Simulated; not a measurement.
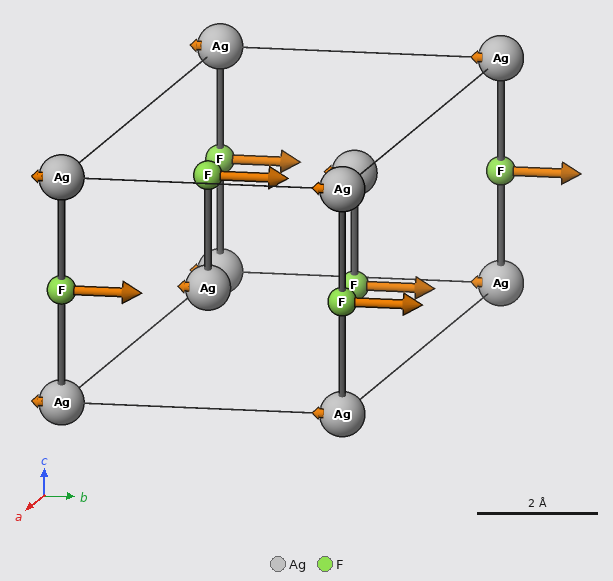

One vibrational mode of solid AgF (a generated structure) at the zone centre. The orange arrows give the relative displacements of the atoms. The picture is a ball-and-stick view of the conventional cell (3 times the calculation's cell), seen from a free direction. Lengths and directions refer to the drawn axes.

The calculation used an electronic-structure code, DFT PBE, scalar-relativistic, plane waves, PAW.

Input
```yaml
crystal:
  lattice:
    - [2.3638216352, 1.3647530574, 1.5234445893]
    - [-2.3638216352, 1.3647530574, 1.5234445893]
    - [0.0, -2.7295061148, 1.5234445893]
  atoms:
    - { symbol: Ag, position: [0.0, 0.0, 0.0] }
    - { symbol: F, position: [0.5, 0.5, 0.5] }
basis:
  ecutwfc: 420
kpoints:
  mp_grid: { grid: [18, 18, 18] }
hamiltonian:
  xc: pbe
scf:
  occupations: { method: fermi_dirac, width: 0.15 }
output:
  eigenvalues: true
phonons:
  method: dfpt
  eigenvectors: true
```

Launched with:
```bash
dft run input.yaml --threads 1 --pin off --max-ram 2048MiB --backend cpu --events-out ev --progress --plain --runs-dir out
```

The frequencies depend somewhat on the k-mesh and the smearing.

Give the symmetry, activity and frequency of this mode.

This is the E_u mode (doubly degenerate; one member of the set is drawn) at 5.3 meV, the lowest optical level, infrared-active by symmetry. The F sublattice moves against the Ag sublattice, along b; the Ag–F bond lengths don't change to first order, so for these it is a bending, tilting or sliding motion; the kinetic energy is shared as F 85 %, Ag 15 %. In this calculation the crystal has no gap, so free carriers would screen its infrared response.

Cost: the PBE phonon run behind this needed 5.9 min of wall time on one thread of Intel Xeon Platinum 8488C (Sapphire Rapids), with a peak memory of 1.6 GiB. The host was shared with other jobs. The program was a development build.
